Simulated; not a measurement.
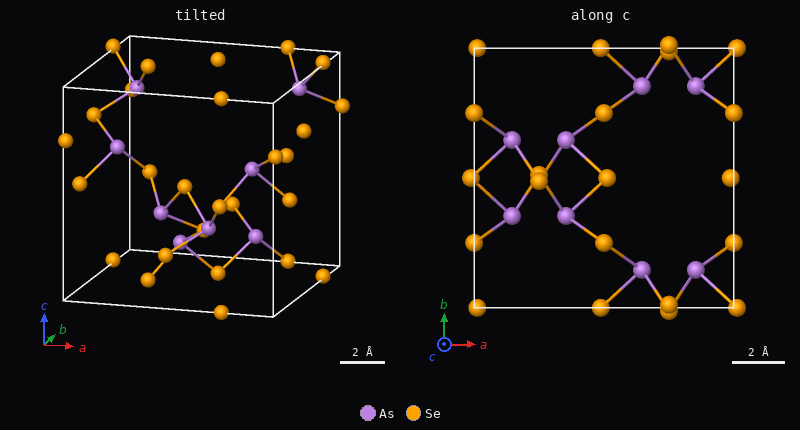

View slightly off an axis and along the c axis, drawn as a ball-and-stick model. The wireframe shows the conventional unit cell. Cell: a = 10.18 Å, b = 10.18 Å, c = 10.18 Å, α = 90.00°, β = 90.00°, γ = 90.00°.

The initial geometry was a structure type filled with these elements by a generator (whether the compound takes this form wasn't checked). Earlier steps of the study may have refined or changed the cell and positions. It was the input of a calculation with the program.

**What is this?**

Its composition is As2Se3. The symmetry is that of I2_13 (No. 199), on a body-centred cubic lattice. The cell has 20 atoms, namely 8 As, 12 Se. Each As atom has three Se in a trigonal pyramidal arrangement at about 2.4 Å around it. The Se atoms are each bonded to two As in a bent arrangement at about 2.4 Å. The bonds build a three-dimensional framework.

Calculation details: DFT PBE, scalar-relativistic, plane waves, PAW; 420 eV cutoff, k-points about 0.22 Å⁻¹ apart, Gaussian smearing of 0.02 eV, no spin polarisation.

**How large a gap does the method give, if there is one?**

A semiconductor at this level, with a gap of 1.85 eV, indirect.

**What net charge does each kind of atom have (Bader)?**

As +0.51 e; Se -0.34 e.

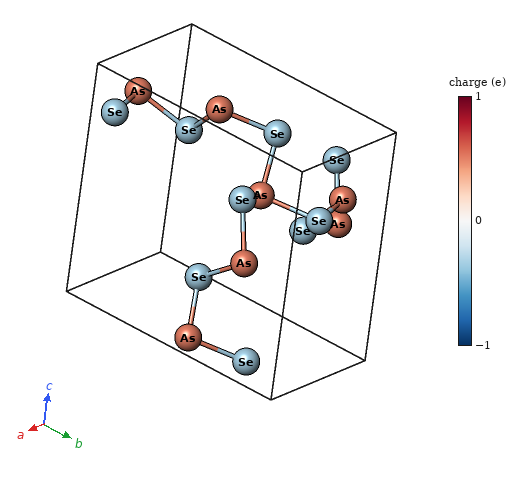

The atoms coloured by those charges. The run's cell of 10 atoms is drawn, so axes and origin can differ from the first picture.

**Does this geometry sit at a stationary point of the energy?**

Yes. The largest force is 0.01 eV/Å. The pressure is 0.0 GPa, close to zero.

Timing: the PBE single point behind this (10 atoms in its input) took 10 min (wall time) on one thread of Arm Neoverse V1, with a peak memory of 1.5 GiB. Command: `dft run input.yaml --threads 1 --pin off --max-ram 2560MiB --backend cpu --events-out ev --progress --plain --runs-dir out`. The host was shared with other jobs. The program was a development build.
